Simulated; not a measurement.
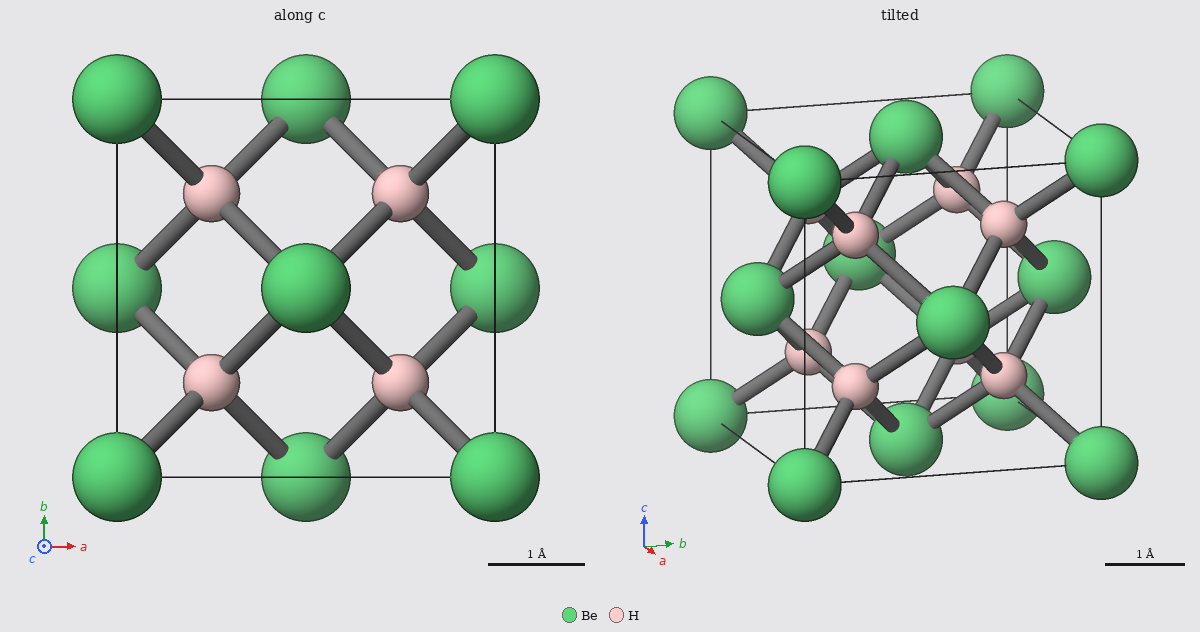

The image is a ball-and-stick drawing of a crystal, viewed along the c axis and slightly off an axis. The frame is the conventional unit cell; atoms at its boundary are shown with their periodic copies.

BeH2, space group Fm-3m (No. 225), a = 3.95 Å, b = 3.95 Å, c = 3.95 Å, α = 90.00°, β = 90.00°, γ = 90.00°.

Method used: DFT, HSE06, plane waves, PAW. It ran with plane waves to 420 eV, k-points about 0.46 Å⁻¹ apart, Fermi-Dirac smearing of 0.02 eV, no spin polarisation.

> How large a gap does the method give, if there is one?

No gap: in this calculation bands cross the Fermi level.

> Give the pressure and its sign.

The computed pressure is -1.6 GPa (stretched: it would shrink).

The structure comes from a structure type filled with these elements by a generator (whether the compound takes this form wasn't checked). Earlier steps of the study may have refined or changed the cell and positions. It was run through an electronic-structure code as a DFT input.

Timing: the HSE06 single point behind this (3 atoms in its input) took 11 s on 4 threads (processor not recorded). The command was `dft run input.yaml --threads 4 --pin off --max-ram 3686MiB --backend cpu --events-out ev --progress --plain --runs-dir out`. The program was a development build.
